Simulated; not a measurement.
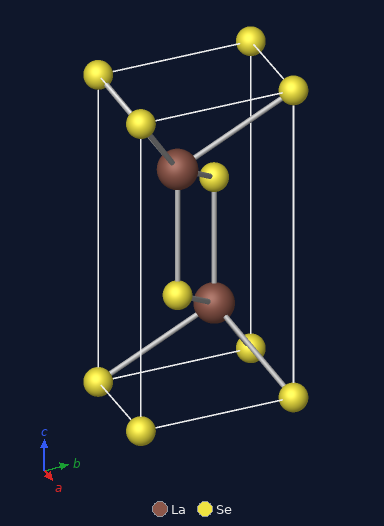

The figure gives a ball-and-stick picture of the atoms, viewed slightly off an axis. The lines enclose the conventional unit cell; boundary atoms appear with their images. Cell: a = 4.85 Å, b = 4.85 Å, c = 7.48 Å, α = 90.00°, β = 90.00°, γ = 120.00°.

The initial geometry was a structure type filled with these elements by a generator (whether the compound takes this form wasn't checked). Earlier steps of the study may have refined or changed the cell and positions. An electronic-structure calculation with the program was run on it.

Notes on the structure:

Answer. The material is La2Se3. Space group: P-3m1 (No. 164). Lattice: primitive hexagonal. It has 5 atoms to the cell (2 La, 3 Se). La is linked to seven Se at about 2.9 to 3.3 Å. Se takes two kinds of site: 2d with four La in a tetrahedral arrangement at about 2.9 to 3.1 Å; 1a with six La in an octahedral arrangement at about 3.3 Å. The bonds build a three-dimensional framework.

Electronic-structure method: DFT PBEsol, scalar-relativistic, plane waves, PAW. Parameters: plane-wave cutoff 420 eV, k-points on a 6×6×4 grid, Gaussian smearing of 0.02 eV, no spin polarisation.

What is the band gap, if any?

Answer. A semiconductor at this level, with a gap of 1.72 eV, indirect.

Predict the Bader charges.

Answer. La +1.74 e; Se -1.25 to -1.12 e.

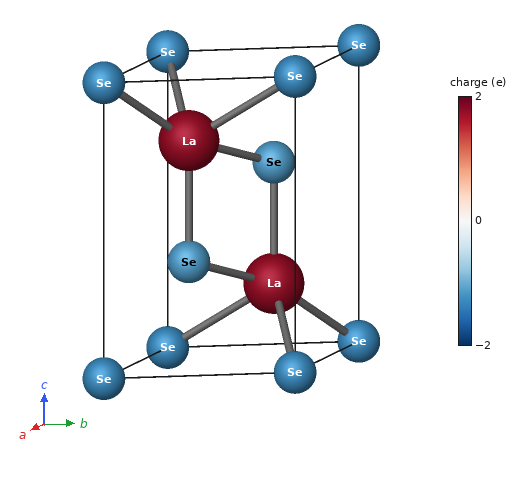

The atoms coloured by those charges. The run's cell of 5 atoms is drawn.

Is the structure relaxed at this level of theory?

Answer. No. The largest force is 0.08 eV/Å, on La. The pressure is -2.6 GPa, so the cell would contract.

Timing: the PBEsol single point behind this (5 atoms in its input) needed 65 s on one thread of Arm Neoverse V2, with a peak memory of 0.7 GiB. The command was `dft run input.yaml --threads 1 --pin off --max-ram 2560MiB --backend cpu --events-out ev --progress --plain --runs-dir out`. The host was shared, and the program was a development build.
